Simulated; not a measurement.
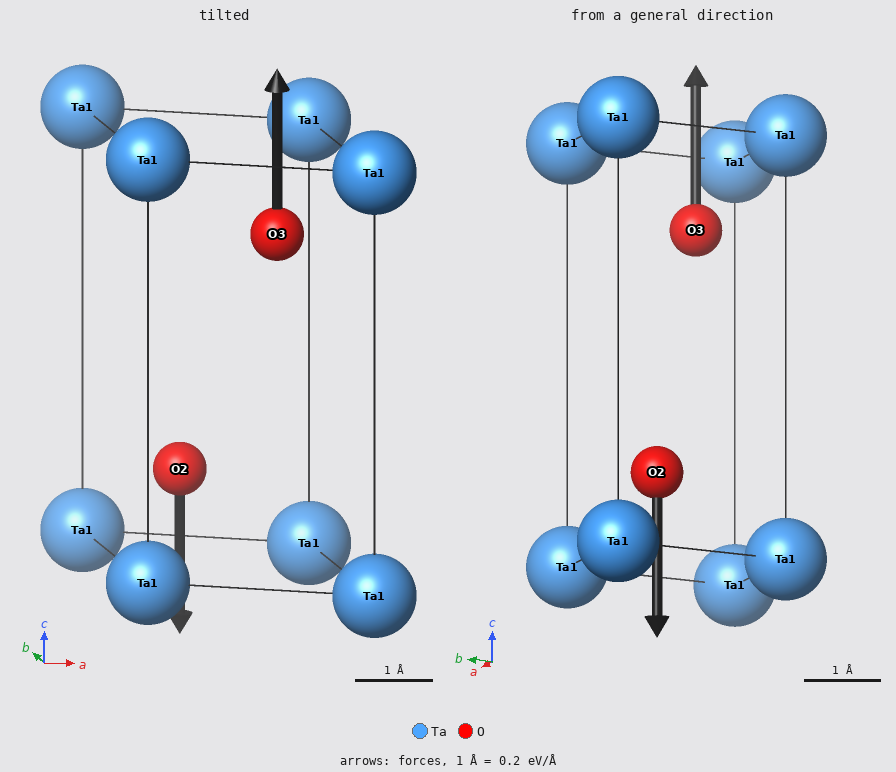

An orthographic spheres-only view of the structure, slightly off an axis and from a general direction. Lines trace the edges of the simulation cell. The arrows are the computed forces on the atoms.

System: TaO2. Computational set-up: DFT PBEsol, scalar-relativistic, plane waves, PAW, a 420 eV plane-wave basis, k-grid 12×12×6, Gaussian smearing of 0.05 eV, collinear spins.

> Is this an equilibrium geometry?

No. The atoms still feel forces of up to about 0.38 eV/Å, far above a usual threshold of 0.01 to 0.03 eV/Å.

> Which atom carries the strongest force?

O2 and O3, about 0.38 eV/Å.

Starting structure: a structure type filled with these elements by a generator (whether the compound takes this form wasn't checked). Earlier steps of the study, as a rule a relaxation of our own, may have changed the cell and positions, so they can lie some per cent off the listed ones. An electronic-structure calculation with the program was run on it.

The PBEsol single point behind this (3 atoms in its input) needed 5.2 s of wall time on 2 threads of Arm Neoverse V2, with a peak memory of 0.39 GiB. The host was shared, and the program was a development build.
